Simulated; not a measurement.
## Run report: Al₁₀Cu₇, density-of-states calculation (part 1 of 2)

- system: Al₁₀Cu₇ (17 atoms in the cell)
- method: DFT r2SCAN, scalar-relativistic, plane waves, PAW, no spin polarisation

The structure was built on a prototype by a generator; it need not be a known phase. It belongs to a series of runs on one base structure; here: 3 of 10 Cu atoms taken out at random, relaxed. Figures and captions count atoms from 1; the log counts them from 0 in places.

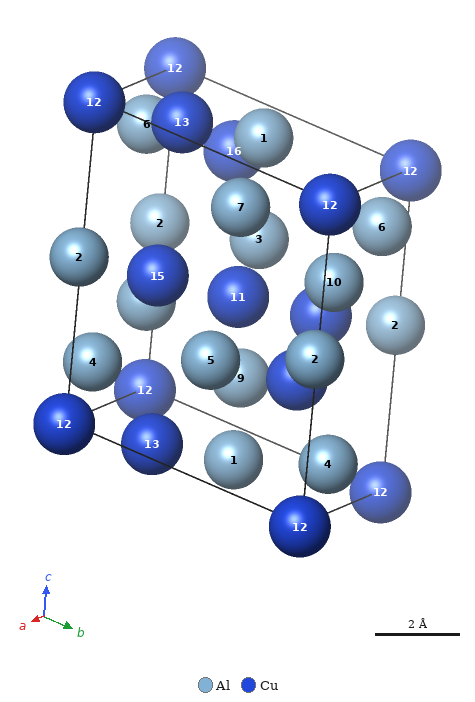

**Figure 1.** The structure as given in the input (spheres-only view of the cell of the calculation, seen slightly off an axis; atoms are numbered from 1 in the order of the input).

## Key numbers

| quantity | value |
| --- | --- |
| outcome | converged |
| space group (tolerance 0.01 Å) | P1 (1) |
| electrons treated | 163 |
| free energy | −51824.7322 eV |
| Fermi energy | 9.968 eV |
| gap on the k-point mesh | none (metallic) |
| pressure | −0.07 GPa |
| largest force (length of the vector) | 0.237 eV/Å |
| hardware | 4 threads of Intel Xeon (Sapphire Rapids), 176 GiB of memory available, shared host |
| wall time | 3.7 min (CPU time 14 min) |
| peak memory | 2.6 GiB |

## Input
```yaml
crystal:
  lattice:
    - [-2.052205, -5.840286, 0.057122]
    - [-2.001405, 1.959364, 5.523362]
    - [-4.013113, 3.809292, -5.585113]
  atoms:
    - { symbol: Al, position: [0.4703880457, 0.5301855688, 0.9941903356] }
    - { symbol: Al, position: [0.9966671168, 0.989333598, 0.5078592122] }
    - { symbol: Al, position: [0.1986811111, 0.4647916927, 0.6290022395] }
    - { symbol: Al, position: [0.7321004988, 0.0003632228, 0.1574339735] }
    - { symbol: Al, position: [0.8113507258, 0.5063846491, 0.3320348866] }
    - { symbol: Al, position: [0.3259746466, 0.0014460485, 0.8534026721] }
    - { symbol: Al, position: [0.7986929499, 0.566260048, 0.8248923638] }
    - { symbol: Al, position: [0.2931363541, 0.0577681741, 0.3177828475] }
    - { symbol: Al, position: [0.1821214553, 0.4362241423, 0.1879845081] }
    - { symbol: Al, position: [0.6821272438, 0.9391152381, 0.6977342608] }
    - { symbol: Cu, position: [0.5080263027, 0.4989244345, 0.4941186451] }
    - { symbol: Cu, position: [0.016094298, 0.9985863515, 0.9935634657] }
    - { symbol: Cu, position: [0.7463933681, 0.2790149303, 0.9918895976] }
    - { symbol: Cu, position: [0.2566583003, 0.7637574944, 0.4935907471] }
    - { symbol: Cu, position: [0.7500938685, 0.2392132426, 0.5036367189] }
    - { symbol: Cu, position: [0.0509098203, 0.2832308376, 0.8299420051] }
    - { symbol: Cu, position: [0.5596187165, 0.7867713749, 0.3343448015] }
basis:
  ecutwfc: 500
kpoints:
  mp_grid: { grid: [6, 6, 5] }
hamiltonian:
  xc: r2scan
scf:
  occupations: { method: gaussian, width: 0.1 }
  n_extra_bands: 8
output:
  forces: true
  stress: true
  eigenvalues: true
  populations: true
  dos:
    method: { smearing: { sigma: 0.1, scheme: gaussian } }
    projected: true
    de: 0.02
  write_density: true
  write_potential: true
  elf: true
  volumetric_format: npy
```

Launch command:
```bash
dft run input.yaml --threads 4 --pin off --max-ram 9216MiB --backend cpu --events-out ev --progress --plain --runs-dir out
```

## What the program printed
```
scf.n_extra_bands = 8 over 82 filled bands (N_el = 163.0): the run solves 90 bands
Engine: dft, x86_64-unknown-linux-gnu
Pseudopotentials: kind: paw
Pseudopotential: Al, paw, valence charge 3, recommended cutoff 500 eV (meta_gga), Al.paw
Pseudopotential: Cu, paw, valence charge 19, recommended cutoff 500 eV (meta_gga), Cu.paw
Functional definition: r2SCAN
  parameter k0 = 0.174
  parameter k1 = 0.065
  parameter a1 = 4.9479
  exchange = r2scan_x(k0 = k0, k1 = k1, a1 = a1)
  correlation = r2scan_c
Crystal: 17 atoms, lattice volume = 260.388 Å³
Basis set: ecut = 500 eV, 6639 PW (Γ), exchange–correlation on 192×192×240 points (64 copies of the dense FFT grid, shifted against one another)
Bands: 90, of which v1, the nominal top of the filled ones, is band 82 counted from 1 (81 counted from 0)
Symmetry: 1 space group operations
Space group: P1 (ITA 1), of the structure as read, at distance tolerance 6.4e-5 Å
k-points: 92 of 180 (time reversal used)
Non-local potential: Al, projectors of the file, l = 0: 2, l = 1: 2, l = 2: 1
Non-local potential: Cu, projectors of the file, l = 0: 3, l = 1: 2, l = 2: 3, l = 3: 1
PAW form: soft (Blöchl's): semilocal exchange-correlation on the pseudo side does not see the compensation charge
PAW frozen core: Al, regenerated for the run's functional (the file was generated under x = pbe(κ = 0.804, μ = 0.2195149727645171), c = pbe(β = 0.06672455060314922))
PAW frozen core: Cu, regenerated for the run's functional (the file was generated under x = pbe(κ = 0.804, μ = 0.2195149727645171), c = pbe(β = 0.06672455060314922))
PAW one-centre angular grid: Al, 302 points (default); XC on 160 Gauss nodes
PAW one-centre angular grid: Cu, 590 points (default); XC on 160 Gauss nodes
Initial density: superposition of atomic densities (neutral atoms: chi_scale 0, normalization atom), corrected by the library's trained network
Initial wavefunctions: pseudopotential atomic-orbital guess
Functional: x = r2scan, c = r2scan; τ floored in thin density (d = 2e-4 eV/Å³)
SCF iter   1: F=—  HF=-51824.805465 eV  |F-HF|=—  |Δ(HF+E_count)|=         —  Δρ=2.72e-2  dr2=1.41e0  dr2_τ=5.21e-2  ethr=1.77e-3  ⟨swp⟩=6.3  Hψ=34947  notcnv=0  defer=4
preconditioner: auto → Kerker (q_TF=auto, 2.523 Å⁻¹)  [metal: Δε(μ)=0.009 eV  Ē_g=6.308 eV  σ=0.100 eV  W_gap=0.05  n_scr=72 (ndim 8)  ℏωp=23.8 eV  f_vac=0.000  D(μ)=4.06/eV (n_scr^D=18)]
SCF iter   2: F=—  HF=-51824.918494 eV  |F-HF|=—  |Δ(HF+E_count)|=   1.13e-1  Δρ=1.92e-2  dr2=4.81e-1  dr2_τ=7.53e-3  ethr=8.67e-4  ⟨swp⟩=2.0  Hψ=14993  notcnv=0  defer=212
SCF iter   3: F=—  HF=-51824.753380 eV  |F-HF|=—  |Δ(HF+E_count)|=   1.65e-1  Δρ=5.54e-3  dr2=1.11e-1  dr2_τ=2.52e-4  ethr=2.95e-4  ⟨swp⟩=2.0  Hψ=13042  notcnv=0  defer=212
SCF iter   4: F=—  HF=-51824.731030 eV  |F-HF|=—  |Δ(HF+E_count)|=   2.23e-2  Δρ=1.72e-3  dr2=7.28e-3  dr2_τ=5.43e-5  ethr=6.80e-5  ⟨swp⟩=1.5  Hψ=12369  notcnv=0  defer=209
SCF iter   5: F=—  HF=-51824.736051 eV  |F-HF|=—  |Δ(HF+E_count)|=   5.02e-3  Δρ=3.39e-3  dr2=2.10e-2  dr2_τ=9.93e-5  ethr=4.47e-6  ⟨swp⟩=2.0  Hψ=15602  notcnv=0  defer=209
SCF iter   6: F=—  HF=-51824.732285 eV  |F-HF|=—  |Δ(HF+E_count)|=   3.77e-3  Δρ=5.50e-4  dr2=1.46e-3  dr2_τ=7.34e-6  ethr=4.47e-6  ⟨swp⟩=2.0  Hψ=15117  notcnv=0  defer=209
SCF iter   7: F=—  HF=-51824.732154 eV  |F-HF|=—  |Δ(HF+E_count)|=   1.31e-4  Δρ=3.38e-4  dr2=3.13e-4  dr2_τ=7.07e-7  ethr=8.94e-7  ⟨swp⟩=2.0  Hψ=12805  notcnv=0  defer=209
SCF iter   8: F=—  HF=-51824.732195 eV  |F-HF|=—  |Δ(HF+E_count)|=   4.09e-5  Δρ=3.76e-4  dr2=2.58e-4  dr2_τ=1.17e-6  ethr=1.92e-7  ⟨swp⟩=2.0  Hψ=12673  notcnv=0  defer=209
SCF iter   9: F=—  HF=-51824.732158 eV  |F-HF|=—  |Δ(HF+E_count)|=   3.73e-5  Δρ=6.24e-5  dr2=1.50e-5  dr2_τ=4.93e-8  ethr=1.58e-7  ⟨swp⟩=2.0  Hψ=12255  notcnv=0  defer=209
SCF iter  10: F=—  HF=-51824.732159 eV  |F-HF|=—  |Δ(HF+E_count)|=   1.08e-6  Δρ=2.97e-5  dr2=2.25e-6  dr2_τ=8.14e-9  ethr=9.22e-9  ⟨swp⟩=2.0  Hψ=13005  notcnv=0  defer=209
SCF iter  11: F=—  HF=-51824.732161 eV  |F-HF|=—  |Δ(HF+E_count)|=   2.00e-6  Δρ=7.48e-5  dr2=9.41e-6  dr2_τ=4.48e-8  ethr=1.38e-9  ⟨swp⟩=2.0  Hψ=15585  notcnv=0  defer=209  recentre
SCF iter  12: F=—  HF=-51824.732159 eV  |F-HF|=—  |Δ(HF+E_count)|=   1.79e-6  Δρ=9.58e-6  dr2=2.35e-7  dr2_τ=1.37e-9  ethr=1.38e-9  ⟨swp⟩=2.0  Hψ=15398  notcnv=0  defer=209
SCF iter  13: F=—  HF=-51824.732159 eV  |F-HF|=—  |Δ(HF+E_count)|=   3.95e-8  Δρ=1.21e-5  dr2=2.46e-7  dr2_τ=1.55e-9  ethr=6.13e-11  ⟨swp⟩=13.6  Hψ=60948  notcnv=0
SCF iter  14: F=-51824.732159 eV  HF=-51824.732159 eV  |F-HF|=2.25e-8  |Δ(HF+E_count)|=   2.20e-8  Δρ=3.80e-6  dr2=3.38e-8  dr2_τ=2.39e-10  ethr=6.13e-11  ⟨swp⟩=6.3  Hψ=52470  notcnv=0
SCF 1 converged in 14 iterations: F = -51824.732159 eV  dr2 = 3.38e-8
  greatest PAW one-centre occupation: 1.000 electrons in one spin orbital (limit 2), on the Cu atom at site 14 (counted from 0), in its partial waves of l = 0
```

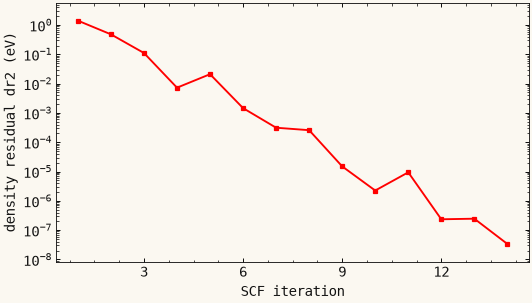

**Figure 2.** Convergence of the self-consistent field: density residual dr2 against the SCF iteration. The residual falls unevenly and jumps up by a factor of two or more 2 times on the way down.

```
SCF converged after 14 iterations
Free energy (F): -51824.732159 eV
Harris-Foulkes:  -51824.732159 eV  (|F-HF|=2.25e-8)
Internal energy: -51824.711200 eV  (E = F + TS)
E sigma→0 (E₀):  -51824.721680 eV
Entropy (-TS):   -0.020959 eV (-1.233 meV/atom)
Fermi energy:    9.967744 eV
--- Per-component energies (eV) ---
  E_band       = -3542.852732
  E_kinetic    = 2328.528455
  E_local      = -42990.766327  (includes V_loc(G=0)·N_el)
  E_nonlocal   = 2819.093699
  E_hartree    = 19410.575933
  E_xc         = -960.106177
  E_vxc        = -1197.848227  (∫ρ·V_xc dr)
  E_paw        = -16439.990263  (= ΣΔE_a)
  E_vpaw       = -3401.973451  (= ΣTr[D̂ρ^β])
  E_aug_tail   = 0.001010  (compensation charges beyond the density's cutoff)
  E_vtau       = 78.934892  (kinetic-family band-sum trace: ∫τ·v_τ [+ j·A + Jᵃ·Aᵃ] dr)
  E_ewald      = -15989.338694
  E_core_change = -2.708836  (= ΣΔE_core)
  E_smearing   = -0.020959  (= −TS)
  E_closure    = -0.000000  (closes the sum)
  Σ components = -51824.732159   (vs F -51824.732159, Δ=0.00e0)
--- Forces (eV/Å), atoms counted from 1 ---
  atom   1  Al    -0.03877521    -0.11404773    -0.20418514
  atom   2  Al    -0.02605018    -0.04212328    -0.18628944
  atom   3  Al    -0.01299455     0.04587730     0.09749628
  atom   4  Al    -0.06611485     0.00843936     0.11414353
  atom   5  Al     0.01170152    -0.00119351     0.02944828
  atom   6  Al     0.00663645     0.08402377     0.06234552
  atom   7  Al    -0.04297316    -0.06144174    -0.01424583
  atom   8  Al     0.03852484    -0.06276740     0.02713514
  atom   9  Al     0.08259894     0.06958794    -0.02062087
  atom  10  Al     0.04372467    -0.00870082    -0.05010058
  atom  11  Cu    -0.05101517    -0.08743001    -0.04336427
  atom  12  Cu    -0.02743014    -0.06665740    -0.03478081
  atom  13  Cu     0.02384211     0.03925673     0.05484098
  atom  14  Cu     0.01566222     0.05251313     0.07426523
  atom  15  Cu     0.00652227     0.04867264    -0.01501445
  atom  16  Cu     0.00681741     0.04625233     0.04284595
  atom  17  Cu     0.02932772     0.04975554     0.06608178
  max |Σ_I F_I| component: 1.68e-5 eV/Å
--- Stress (GPa, compression-positive) ---
       -0.868872      -0.737445      -0.463369
       -0.737445       0.657563       1.059232
       -0.463370       1.059232       0.011674
  P = ⅓ Tr σ = -0.0665 GPa (-0.665 kbar)
--- Band table (eV; the first three rows and the last of 92) ---
  k-point 0: bands = ["-107.6833", "-107.6145", "-107.5910", "-107.5547", "-107.3660", "-107.3225", "-107.2982", "-63.5135", "-63.4757", "-63.4601", "-63.4323", "-63.4214", "-63.4174", "-63.4039", "-63.3834", "-63.3669", "-63.3555", "-63.3487", "-63.3266", "-63.2144", "-63.1619", "-63.1577", "-63.1496", "-63.1427", "-63.1255", "-63.1193", "-63.0862", "-63.0341", "-0.8819", "2.0561", "2.4830", "3.1954", "3.2918", "3.5225", "3.6922", "3.7922", "3.9103", "4.3996", "4.5862", "4.7026", "4.8302", "5.0191", "5.0869", "5.1492", "5.3024", "5.3962", "5.4867", "5.4934", "5.5437", "5.6633", "5.7130", "5.7773", "5.7997", "5.8692", "5.9045", "5.9599", "6.0518", "6.0599", "6.1698", "6.1930", "6.2224", "6.2435", "6.3007", "6.3741", "6.4170", "6.5064", "6.5208", "6.5870", "6.6586", "6.7277", "6.7888", "6.8535", "7.0106", "7.2895", "7.3682", "8.2015", "8.3909", "8.7459", "8.9416", "9.7077", "9.9570", "10.5788", "10.6687", "11.3089", "11.4927", "11.5349", "12.1219", "12.2306", "12.3471", "12.4815"]
```
